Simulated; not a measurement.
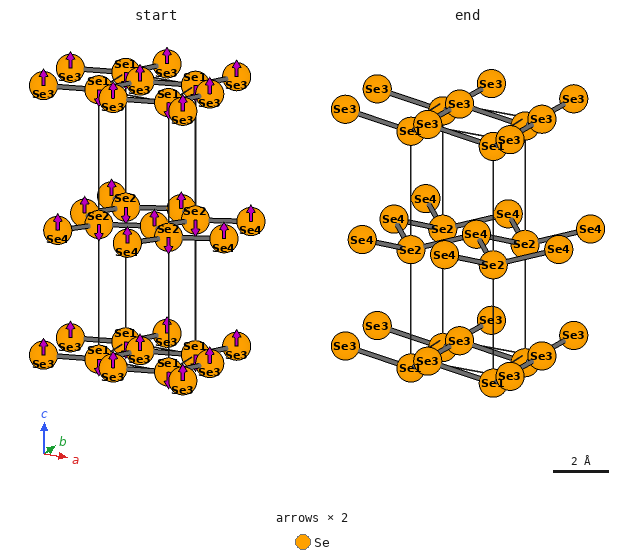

The structure of crystalline Se (built on the C_186 type) (coarse preliminary run) before (left) and after (right) a relaxation, at one scale. The purple arrows give the displacements (the part carried along by the change of the cell is left out), magnified 2 times.

A ball-and-stick model of the cell of the calculation, seen slightly off an axis.

Case: C type (P6_3mc, No. 186).

All numbers below come from an electronic-structure code, DFT PBE, scalar-relativistic, plane waves, PAW. Set-up: plane-wave cutoff 420 eV; k-point mesh 6 × 6 × 2; occupations gaussian; smearing width 0.1 eV; no spin polarisation; cell and atoms relaxed; force threshold 0.04 eV/Å; at most 70 steps.

### Describe what moved and what it gained.

The largest moves relative to the cell, 0.32 Å, are those of Se1, Se2, Se3 and Se4. Se1 goes along −c. The drawn cell changes as follows: a = b 3.642 → 4.305 Å (+18.2 %), c 10.011 → 8.792 Å (−12.2 %); the volume changes by +22.8 %. Near-neighbour distances that change, for instance: Se1–Se3 2.103 → 2.581 Å. Bond angles that change, for instance: Se3–Se1–Se3 119.9° → 113.1°. The space group stays P6_3mc (No. 186). After 12 accepted moves (15 points after the start) the energy has fallen by 9.185 eV per cell of the calculation. Largest force component: 0.79 eV/Å at the start, 0.0017 eV/Å at the end. The pressure goes from 47.87 to −0.02 GPa. The line search rejected the trial step at point 11 of the run, counted from 0. At 2 points the geometry stayed and the basis and grid were re-selected for the new cell (energy shift of 20.5 meV per cell of the calculation at most each time). The run took roughly 30 core-seconds on a shared host.
